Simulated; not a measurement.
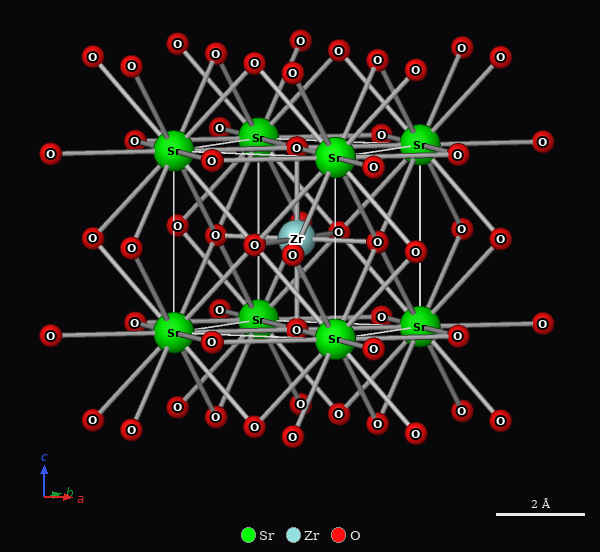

This is solid SrZrO3 (built on the cubic perovskite type) at its r2SCAN-relaxed geometry. The picture is a ball-and-stick view of the cell of the calculation, seen from a free direction.

The calculation used DFT, r2SCAN, plane waves, PAW. Set-up: plane-wave cutoff 500 eV; k-point mesh 6 × 6 × 6; occupations fixed; no spin polarisation.

Change: The cell is strained by −1.1 % along c and +2.5 % across it (volume +3.9 %). The atoms and the free axis were relaxed with r2SCAN under that strain, and this is a single point on that geometry.

Predict the response.

Answer. Energy change: +19.9 meV per atom. Pressure: 0.0 GPa before, −5.6 GPa after. The principal stresses (compression positive) are 0.0 GPa along c and −8.4 GPa across it. All forces vanish by symmetry. Near-neighbour distances before and after: O–Sr 2.933 → 2.954 to 3.006 Å, O–Zr 2.074 → 2.052 to 2.126 Å. The space group (tolerance 0.01 Å) goes from Pm-3m (No. 221) to P4/mmm (No. 123).

The changed structure in the same view:

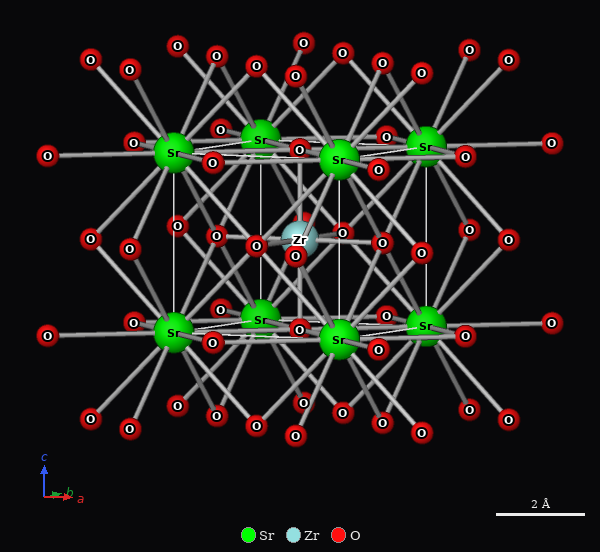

Time and hardware: of two timed runs behind this (r2SCAN single point; inputs of 5 atoms), the shorter took 6 s of wall time and the longer 9.4 s, on 2 threads of Arm Neoverse V1. Launch command: `dft run input.yaml --threads 2 --pin off --max-ram 2211MiB --backend cpu --events-out ev --progress --plain --runs-dir out`. The hosts were shared, and the program was a development build.
